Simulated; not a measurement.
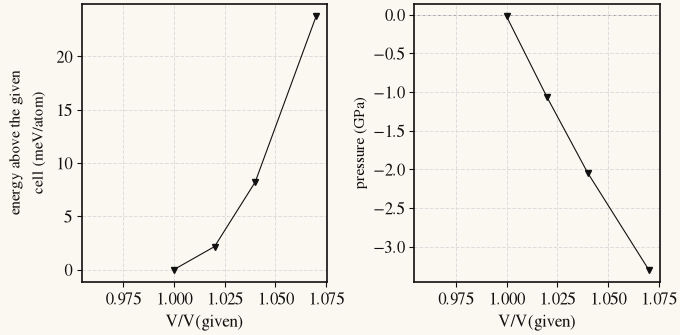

The figure shows the energy above the given cell and pressure against V/V(given) for LuBi, space group P-6m2 (No. 187) (cell built by us, not taken from a database).

The given structure:
```yaml
crystal:
  lattice:
    - [4.27008, 0.00000, 0.00000]
    - [-2.13504, 3.69800, 0.00000]
    - [0.00000, 0.00000, 3.90806]
  atoms:
    - { symbol: Lu, position: [0.00000, 0.00000, 0.00000] }
    - { symbol: Bi, position: [0.66667, 0.33333, 0.50000] }
```

Computed with an electronic-structure code: plane-wave density functional theory, PAW datasets, Gaussian smearing 0.05 eV: equation of state, the given cell scaled in volume with shape and atoms relaxed at each volume (as far as symmetry leaves them free); third-order Birch-Murnaghan fit. Level: r2SCAN, no spin polarisation.

```csv
setting,value
PAW set,soft_2
wave cutoff,500 eV
k mesh,10×10×10
```

V(given) is 30.86 Å³/atom.

The points at V/V(given) 0.96 and 0.98 are left out of the plot. What values does the calculation give there?

| V/V(given) | energy above the given cell (meV/atom) | pressure (GPa) |
| --- | --- | --- |
| 0.96 | 9.13 | 2.460 |
| 0.98 | 2.17 | 1.156 |

Wall time of the runs with 2 atoms in the input, where recorded: r2SCAN fixed-volume relaxation (5 runs), 47 to 64 s each; r2SCAN single point, 91 s. They ran on 2 threads of Arm Neoverse V2. The times give a sense of scale, and aren't a controlled comparison. The hosts were shared, and the program was a development build.
